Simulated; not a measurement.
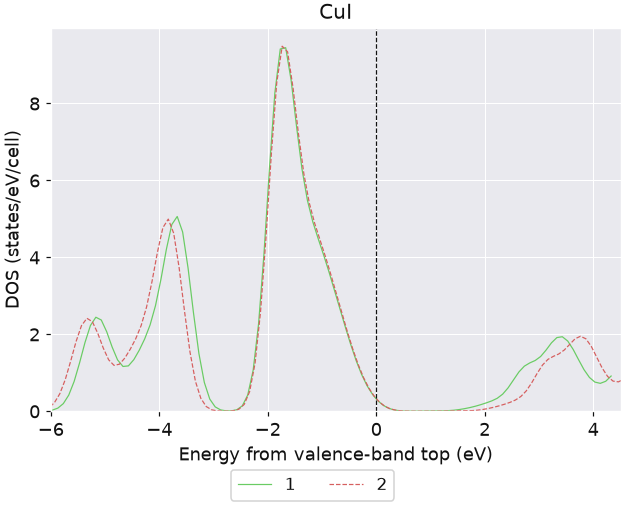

Total densities of states of tetragonally strained zincblende CuI, space group I-4m2, 2 atoms in the primitive cell, relaxed with r2SCAN, then under +4 % uniaxial x strain (a = 4.260 Å, c = 6.265 Å (tetragonal axes)), by two methods on the same cell. The DOS curves are built from the levels of the k mesh with Gaussians 0.55 eV wide, which also blur the band edges; ripples of that width can come from the mesh. Each is counted from its own valence-band top.

Which curve is which? The methods: r2SCAN, PBE.

1 is PBE; 2 is r2SCAN. PBE gives a gap of 1.05 eV and r2SCAN gives a gap of 1.53 eV.

Settings. PBE: built-in PAW set, no spin polarisation, no spin-orbit coupling, 8×8×8 k mesh, 420 eV cutoff, Fermi-Dirac smearing of 0.02 eV. r2SCAN: built-in PAW set, no spin polarisation, no spin-orbit coupling, 8×8×8 k mesh, 500 eV cutoff, fixed occupations.

Gaps are the smallest over all k points computed. Spin-orbit coupling is left out, which matters for I. LDA, GGA and most meta-GGA functionals understate gaps. r2SCAN: the PAW data sets were made with another functional.

Wall times with 2 atoms in the input: PBE single point, 8.9 s; r2SCAN single point, 20 s. They ran on 2 threads (processor not recorded). Launch command: `dft run input.yaml --threads 2 --pin off --max-ram 2211MiB --backend cpu --events-out ev --progress --plain --runs-dir out`. This isn't a like-for-like benchmark. The program was a development build.
